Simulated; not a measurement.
Consider RhPb.

Input

```
crystal:
  lattice:
    - [3.3770983879, 0.0, 0.0]
    - [0.0, 3.3770983879, 0.0]
    - [0.0, 0.0, 3.3770983879]
  atoms:
    - { symbol: Rh, position: [0.0, 0.0, 0.0] }
    - { symbol: Pb, position: [0.5, 0.5, 0.5] }
basis:
  ecutwfc: 420
kpoints:
  mp_grid: { grid: [16, 16, 16] }
hamiltonian:
  xc: pbe
scf:
  occupations: { method: gaussian, width: 0.1 }
output:
  forces: true
  stress: true
  eigenvalues: true
  write_density: true
  write_potential: true
  elf: true
  volumetric_format: npy
relax:
  adjacent_minimum: "off"
  f_tol: 0.01
  max_steps: 80
  cell: { stress_tol: 0.05 }
```

Command:

```sh
dft run input.yaml --threads 1 --pin off --max-ram 2560MiB --backend cpu --events-out ev --progress --plain --runs-dir out
```

Below, planes, directions and counts refer to the conventional cell (a = 3.38 Å, b = 3.38 Å, c = 3.38 Å, α = 90.00°, β = 90.00°, γ = 90.00°).

The fields are those of the run's last geometry, not of the input's.

Space group Pm-3m; started from the caesium chloride_221 prototype, which need not be the ambient phase; computed without spin polarisation.

The calculation used DFT PBE, scalar-relativistic, plane waves, PAW.

**What can the converged valence pseudo-density and electron localisation function tell about the bonding?**

Rh–Pb (2.93 Å): ρ at the midpoint is about 0.26 e/Å³; the ELF is about 0.25 at the midpoint: no localised pair shows between them.

**Does the calculation give a band gap?**

It has no gap at the Fermi level in this calculation.

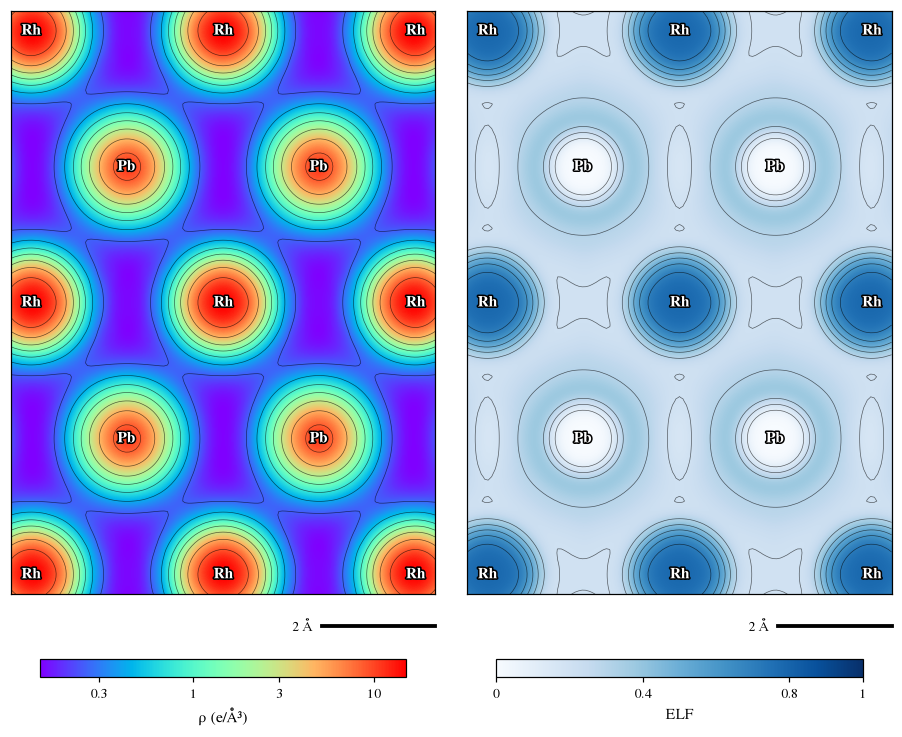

Computed valence pseudo-density and electron localisation function on the (101) plane of the conventional cell, in this order. 

In a PAW calculation such maps are meaningful between the atoms, not at the nuclei.

The PBE cell relaxation behind this (2 atoms in its input) took 15 s of wall time on one thread of Intel Xeon 6975P-C (Granite Rapids), with a peak memory of 0.45 GiB. The host was shared, and the program was a development build.
